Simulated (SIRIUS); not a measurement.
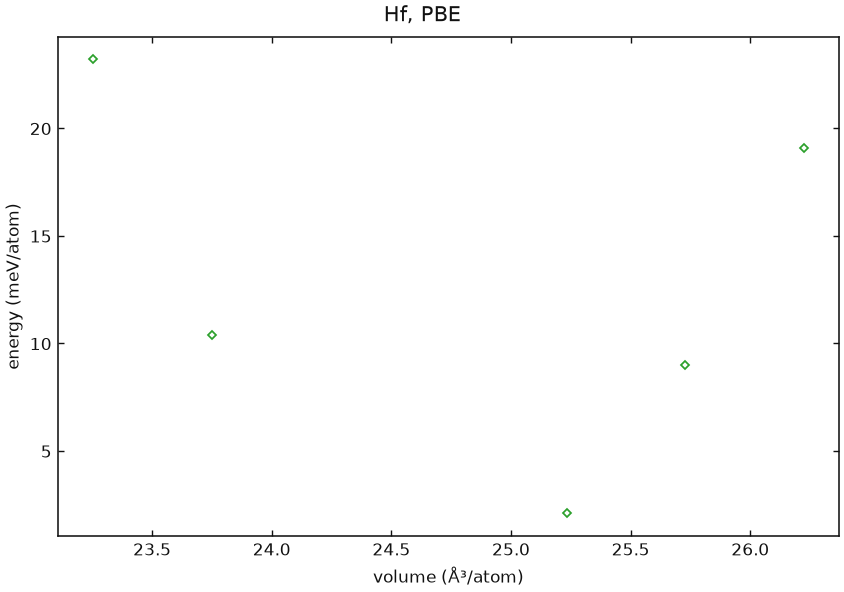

Plotted: energy against volume for Hf, space group Pm-3m (No. 221).

Cell as given: a = 2.914 Å, b = 2.914 Å, c = 2.914 Å, α = 90.00°, β = 90.00°, γ = 90.00°; 1 atom.

Method: all-electron LAPW DFT, no spin polarisation; energies at scaled volumes of the given cell, shape and fractions fixed, counted from the fit's minimum, third-order Birch-Murnaghan fit (SIRIUS 7.12.0). Level: PBE.

k mesh 9×9×9; occupations Fermi–Dirac; smearing width 0.05 eV; potentials all electron FP LAPW; program settings basis apw+lo standard, gk cutoff 3.47 1/bohr, pw cutoff 20 1/bohr.

The points at volume 24.24 Å³/atom and 24.74 Å³/atom are left out of the plot. What values does the calculation give there?

| volume (Å³/atom) | energy (meV/atom) |
| --- | --- |
| 24.24 | 2.46 |
| 24.74 | −0.17 |

The PBE equation of state behind this took 5.1 min of wall time on one thread of Arm Neoverse V1. The host was shared with other jobs.
